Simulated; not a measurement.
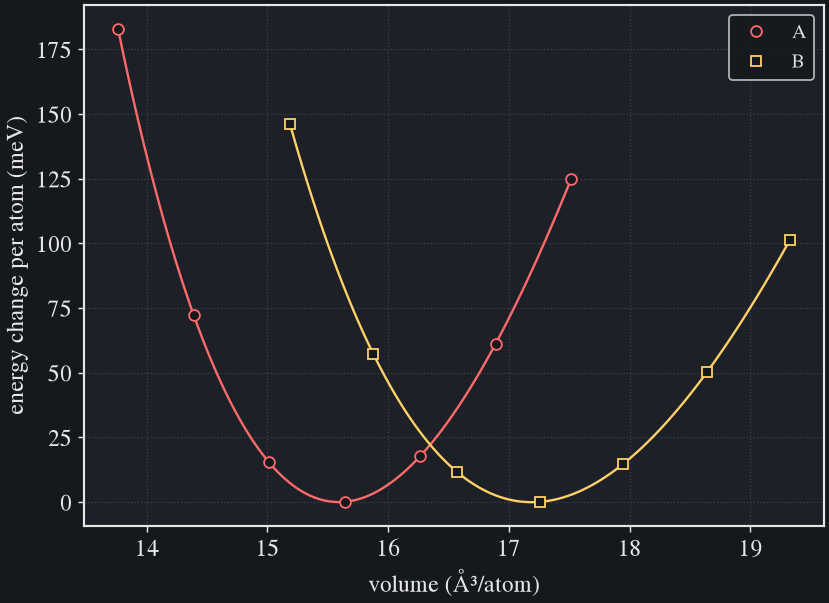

The figure compares two calculations of the energy against volume, each curve from its own zero. The first is for Rh, space group Pm-3m (No. 221).

The cell holds 1 atom.

How it was computed, with an electronic-structure code: plane-wave DFT, scalar-relativistic PAW made under PBE with cores redone for the functional, no dispersion; the given relaxed cell is scaled uniformly, energy at zero smearing counts from the unscaled cell, pressure at the given Fermi-Dirac smearing is positive in compression. Level: BLYP, no spin polarisation.

```json
{"setting": "wave cutoff", "value": "420 eV"}
{"setting": "smearing width", "value": "0.1 eV"}
{"setting": "k mesh", "value": "14×14×14"}
```

In the second, the level changes from BLYP to PBEsol, each curve being scaled from that level's own relaxed cell.

Question: Which of A and B is the second calculation, and what did the change do?

Answer: A. The equilibrium volume falls from 17.19 to 15.59 Å³/atom (−9.3 %) and the bulk modulus rises from 155 to 213 GPa (+37 %).

V0 and the bulk modulus come from third-order Birch–Murnaghan fits.

Wall-clock times: BLYP equation of state (7 runs), 0.7 to 1 s each on 2 threads (processor not recorded); PBEsol equation of state (7 runs), 0.7 to 1.2 s each on 2 threads of Arm Neoverse V2. Each time covers all that its run computed. Some hosts were shared with other jobs. The program was a development build.
